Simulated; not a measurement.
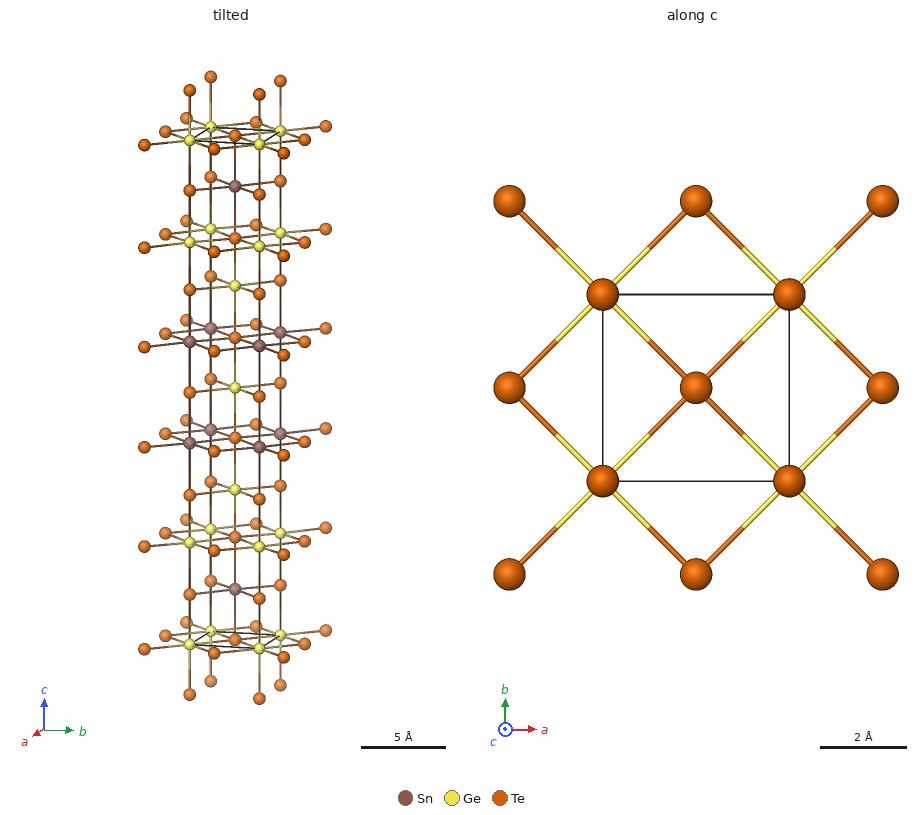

A ball-and-stick picture of a crystal structure, seen slightly off an axis and along the c axis. One conventional unit cell is framed, with atoms on its boundary repeated. Some atoms of the next cells are drawn as well. Cell: a = 4.38 Å, b = 4.38 Å, c = 30.92 Å, α = 90.00°, β = 90.00°, γ = 90.00°.

Its origin is a structure type filled with these elements by a generator (whether the compound takes this form wasn't checked). Earlier steps of the study, as a rule a relaxation of our own, may have changed the cell and positions, so they can lie some per cent off the listed ones. An electronic-structure calculation with the program was run on it.

What can be read from this drawing?

Answer. The stoichiometry is Sn₂Ge₃Te₅. Space group: I4/mmm (No. 139). Lattice: body-centred tetragonal. The cell comprises 2 formula units: 4 Sn, 6 Ge, 10 Te. The Sn atoms are each bonded to six Te in an octahedral arrangement at about 3.1 to 3.2 Å. Ge is coordinated by six Te in a distorted octahedral arrangement at about 2.9 to 3.2 Å. Te takes three kinds of site: 4e with five Ge and one Sn in a distorted octahedral arrangement (about 2.9 to 3.1 Å to Ge, 3.2 Å to Sn); 4e with four Sn and two Ge in an octahedral arrangement (about 3.1 Å to Sn, 3.1 to 3.2 Å to Ge); 2b with four Ge and two Sn in an octahedral arrangement (about 3.1 Å to Ge, 3.1 Å to Sn). The bonds build a three-dimensional framework.

Method: DFT PBE, scalar-relativistic, plane waves, PAW; an energy cutoff of 420 eV, k-points about 0.17 Å⁻¹ apart, Gaussian smearing of 0.01 eV, no spin polarisation.

Does it come out as a metal, or with a gap?

Answer. A semiconductor at this level, with a gap of 0.14 eV, indirect.

How charged are the atoms, by the Bader scheme?

Answer. Sn +0.65 e; Ge +0.43 e; Te -0.57 to -0.47 e.

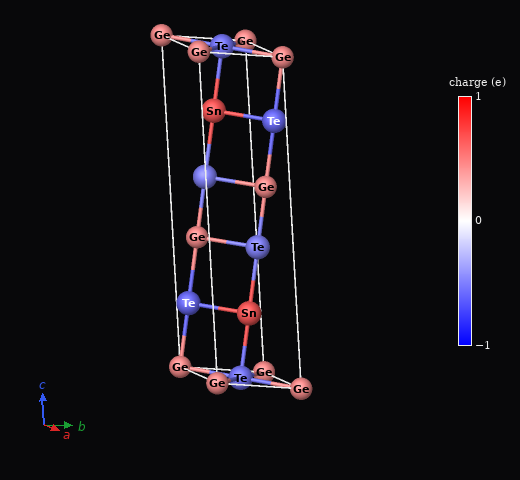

The atoms coloured by those charges. The run's cell of 10 atoms is drawn in a reduced setting, so axes and origin can differ from the first picture.

Can this geometry be taken as optimised?

Answer. Yes. All forces vanish to within 0.01 eV/Å. The pressure is 0.0 GPa, close to zero.

Cost: the PBE single point behind this (10 atoms in its input) needed 3.6 min (wall time) on 4 threads of Arm Neoverse V2, with a peak memory of 5.1 GiB. The command was `dft run input.yaml --threads 4 --pin off --max-ram 8192MiB --backend cpu --events-out ev --progress --plain --runs-dir out`. The host was shared with other jobs. The program was a development build.
